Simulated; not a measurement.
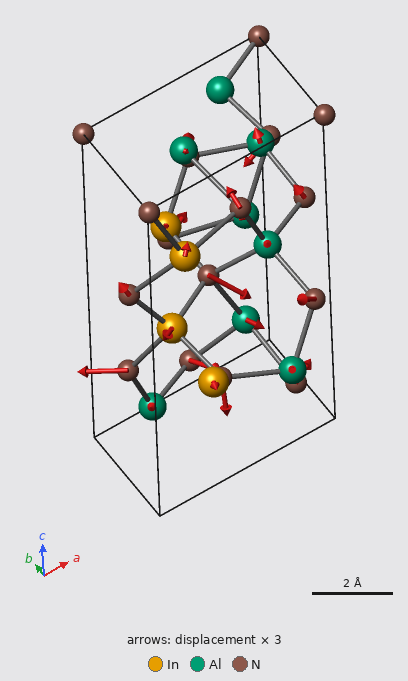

This is a relaxation of solid Al$_{2}$InN$_{3}$ (a generated structure, set up in P1) (coarse preliminary run). The starting structure is drawn; red arrows show the displacements (the part carried along by the change of the cell is left out), 3 times their true length.

Style: ball-and-stick. Shown: the cell of the calculation (origin shifted), slightly off an axis.

Case: Al and In exchanged on 3 pairs of sites drawn at random in a supercell of the crystal.

Method: DFT r2SCAN, scalar-relativistic, plane waves, PAW. Settings: plane-wave cutoff 500 eV; k-point mesh 3 × 2 × 2; occupations gaussian; smearing width 0.1 eV; mesh shifted by (0, 0.5, 0.5); no spin polarisation; cell and atoms relaxed; force threshold 0.04 eV/Å; at most 50 steps.

Question: Describe the change and its energy.

Answer: The largest move relative to the cell is that of an N atom, 0.46 Å along [3 0 −2]. Largest moves by element: N 0.46 Å, Al 0.18 Å, In 0.16 Å. Cell: a 5.612 → 5.626 Å (+0.2 %), b unchanged at 7.663 Å, c 7.663 → 7.693 Å (+0.4 %), α 79.1° → 78.8°, β 68.5° → 68.7°, γ 68.5° → 68.6°. Volume +0.8 %. Some distances before and after: Al–N 2.178 → 1.855 Å, Al–N 2.163 → 1.842 Å, In–N 1.829 → 2.141 Å, Al–N 2.172 → 1.872 Å. Among the angles between lasting bonds that change: In–N–Al 125.2° → 103.9°, Al–N–Al 96.0° → 116.4°, In–N–In 123.8° → 105.8°. The space group stays P1 (No. 1). Over 4 accepted moves (5 points after the start) the energy falls by 508 meV per atom. The largest force component goes from 6.9 to 0.016 eV/Å. The pressure goes from 16.32 to −0.02 GPa. The SCF was repeated once at an unchanged geometry on a basis and grid sized afresh for the cell, which shifted the energy by less than 0.05 meV per atom at most.

Cost: the r2SCAN cell relaxation behind this (24 atoms in its input) took 1.9 min (wall time) on 4 threads of Arm Neoverse V1, with a peak memory of 1.4 GiB. Launch command: `dft run input.yaml --threads 4 --pin off --max-ram 9216MiB --backend cpu --events-out ev --progress --plain --runs-dir out`. The host was shared, so the time is rough. The program was a development build.
